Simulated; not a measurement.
A series of calculations on H

**1. Relaxation**

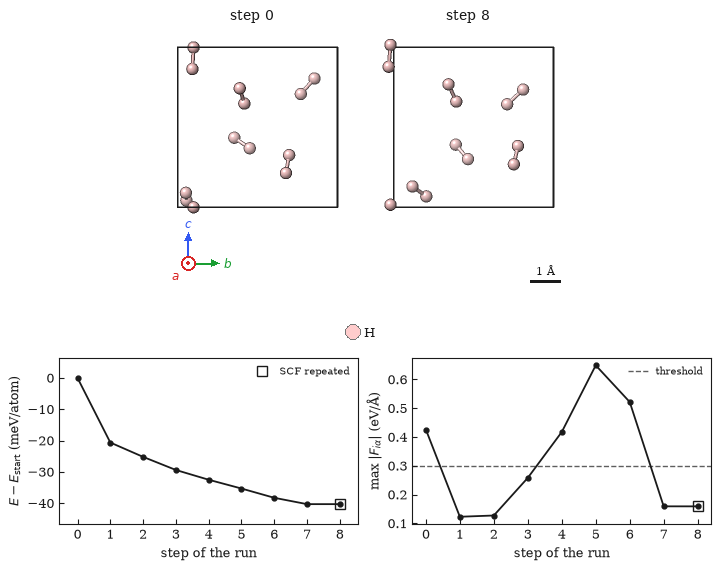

First and last geometry of a relaxation of an amorphous cell of composition H, with the history of the run. The picture is a ball-and-stick view of the cell of the calculation, seen along the a axis.

The cell holds 6 H2. The run prepares the start of a later molecular dynamics calculation, from a guessed geometry.

Level of theory: DFT PBE-D3(BJ), scalar-relativistic, plane waves, PAW. Settings: plane-wave cutoff 420 eV; k-point mesh 1 × 1 × 1; occupations fermi dirac; smearing width 0.05 eV; no spin polarisation; atoms relaxed in a fixed cell; force threshold 0.3 eV/Å; at most 15 steps.

**What do the curves and the structures tell?**

It converged. An H atom moves most: 0.95 Å roughly along [1 2 0]. The cell stays as it was. Among the contacts that change: H–H 0.737 → 0.755 Å. After 7 accepted moves (8 points after the start) the energy has fallen by 40.3 meV per atom. Largest force component: 0.43 eV/Å at the start, 0.16 eV/Å at the end. 1 step only repeated the SCF at the same geometry. The forces were under the threshold at step 1 (counted from 0), but the run went on from there.

```json
{"step": "0", "E − E(0), meV/atom": "0.00", "largest force component, eV/Å": "0.4260", "note": ""}
{"step": "1", "E − E(0), meV/atom": "-20.62", "largest force component, eV/Å": "0.1231", "note": ""}
{"step": "2", "E − E(0), meV/atom": "-25.20", "largest force component, eV/Å": "0.1274", "note": ""}
{"step": "3", "E − E(0), meV/atom": "-29.38", "largest force component, eV/Å": "0.2583", "note": ""}
{"step": "4", "E − E(0), meV/atom": "-32.50", "largest force component, eV/Å": "0.4176", "note": ""}
{"step": "5", "E − E(0), meV/atom": "-35.30", "largest force component, eV/Å": "0.6492", "note": ""}
{"step": "6", "E − E(0), meV/atom": "-38.26", "largest force component, eV/Å": "0.5219", "note": ""}
{"step": "7", "E − E(0), meV/atom": "-40.29", "largest force component, eV/Å": "0.1593", "note": ""}
{"step": "8", "E − E(0), meV/atom": "-40.29", "largest force component, eV/Å": "0.1592", "note": "same geometry, SCF repeated"}
```

Limits of the set-up: the program's low-accuracy preset was used; the periodic images lie only 5.5 Å apart, so the values are limited by the cell's size.

**2. Dynamics**

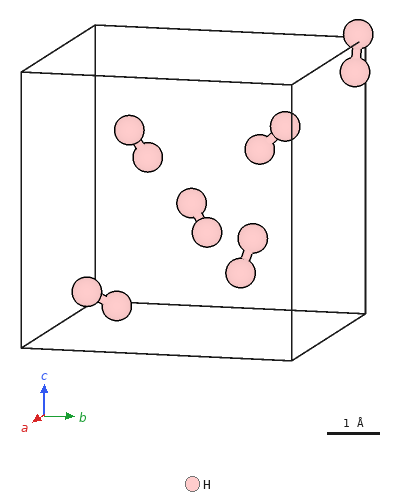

Starting frame of a dynamics run of a periodic cell with 6 H2 at 0.124 g/cm³. The picture is a ball-and-stick view of the simulation cell, seen slightly off an axis.

The calculation used DFT PBE-D3(BJ), scalar-relativistic, plane waves, PAW.

Input file:
```yaml
accuracy: low
crystal:
  lattice:
    - [5.451362, 0.0, 0.0]
    - [0.0, 5.451362, 0.0]
    - [0.0, 0.0, 5.451362]
  atoms:
    - { symbol: H, position: [1.03820541, -0.01951397, 1.01545065] }
    - { symbol: H, position: [1.03995148, -0.03093236, 0.87870999] }
    - { symbol: H, position: [0.80514181, 0.34327703, 0.76916505] }
    - { symbol: H, position: [0.73399458, 0.3920215, 0.66085111] }
    - { symbol: H, position: [0.72374284, 0.77783363, 0.38321655] }
    - { symbol: H, position: [0.79470343, 0.75214558, 0.26856766] }
    - { symbol: H, position: [0.19851205, 0.46501944, 0.30096619] }
    - { symbol: H, position: [0.12845198, 0.38881177, 0.39142079] }
    - { symbol: H, position: [0.55413452, 0.11774773, 0.1300743] }
    - { symbol: H, position: [0.46702884, 0.20452157, 0.06797839] }
    - { symbol: H, position: [0.40380904, 0.81023859, 0.7360105] }
    - { symbol: H, position: [0.38206282, 0.7103576, 0.64435652] }
basis:
  ecutwfc: 420.0
kpoints:
  mp_grid: { grid: [1, 1, 1] }
hamiltonian:
  xc: pbe
  dispersion: d3bj
scf:
  occupations: { method: fermi_dirac, width: 0.05 }
  lower_state_search: "off"
md:
  timestep: 0.5
  n_steps: 300
  ensemble: nvt_langevin
  temperature: 1000.0
  initial_velocities: maxwell_boltzmann
  seed: 535372
  friction: 0.02
```

Launched with:
```bash
dft run input.yaml --threads 1 --pin off --max-ram 3072MiB --backend cpu --events-out ev --progress --plain --runs-dir out
```

> Predict how the run goes.

Over the second half the temperature averages 1025 K (spread ±238 K). The potential energy in the second half lies on average 55.8 meV per atom above the first frame. In the second half of the run the atoms are, in the root-mean-square, this far from where they began (common drift taken out): H 1.21 Å. The molecules turn and drift from their places.

Along the run (each row but the first and the last is the mean over the interval that it begins):

```csv
time (fs),potential energy (meV/atom),T (K)
0.0,0.0,917
15.0,28.8,859
30.0,40.0,828
45.0,42.0,593
60.0,42.4,659
75.0,46.7,797
90.0,37.5,888
105.0,59.0,964
120.0,87.9,1111
135.0,48.5,1359
150.0,44.9,1179
```

The paths of the atoms:

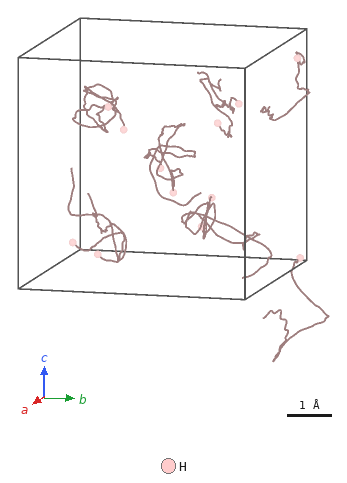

Limits of the set-up: the program's low-accuracy preset was used; the periodic images lie only 5.5 Å apart, so the values are limited by the cell's size.

**3. Dynamics**

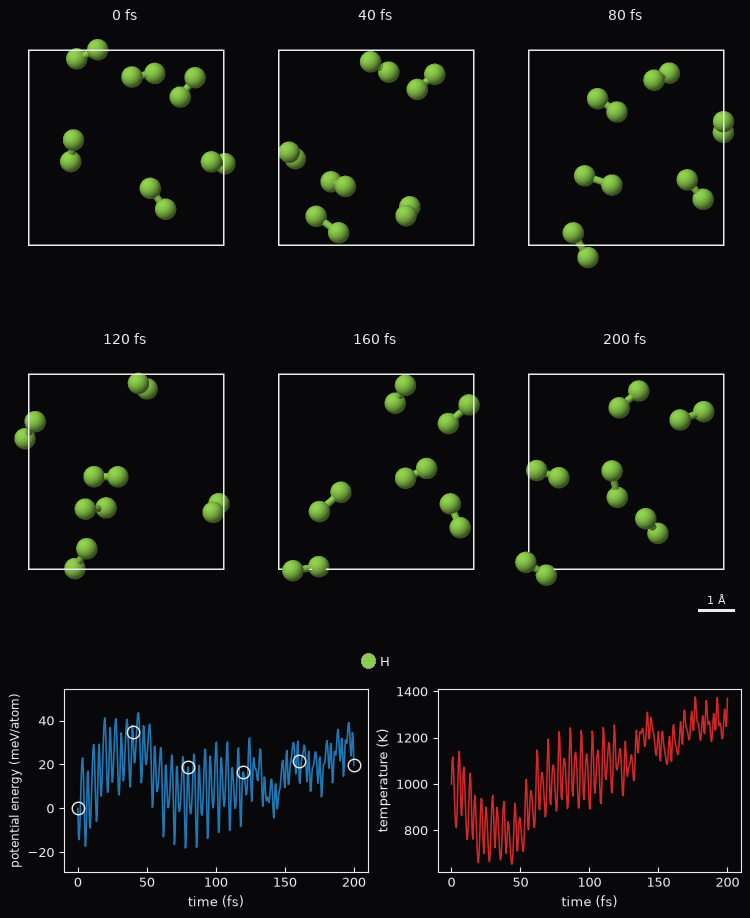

A Born-Oppenheimer molecular dynamics run of a periodic cell with 6 H2 at 0.124 g/cm³, 200 fs long. It starts from the last geometry of an earlier run, with fresh velocities. Frames and the history of the run. Style: ball-and-stick. Shown: the simulation cell, along the b axis. Atoms that leave the cell re-enter on the other side.

All numbers below come from an electronic-structure code, DFT PBE-D3(BJ), scalar-relativistic, plane waves, PAW. Settings: plane-wave cutoff 420 eV; k-point mesh 1 × 1 × 1; Fermi-Dirac smearing 0.05 eV; low-accuracy preset; Nosé-Hoover thermostat (NVT); set temperature 1000 K; time step 0.5 fs; thermostat time 100.0 fs.

Question: What do the frames and curves show?

Answer: The mean temperature in the second half is 1177 K (standard deviation 100 K). The potential energy in the second half lies on average 17.1 meV per atom above the first frame. In the second half of the run the atoms are, in the root-mean-square, this far from where they began (common drift taken out): H 2.79 Å. The molecules turn and drift from their places.

Limits of the set-up: the program's low-accuracy preset was used; the periodic images lie only 5.5 Å apart, so the values are limited by the cell's size.

Wall times with 12 atoms in the input: PBE-D3(BJ) relaxation, 3.8 s; PBE-D3(BJ) dynamics run (2 runs), 1.9 to 2.5 min each. They ran on one thread of Arm Neoverse V1. Each time covers all that its run computed. The hosts were shared with other jobs. The program was a development build.
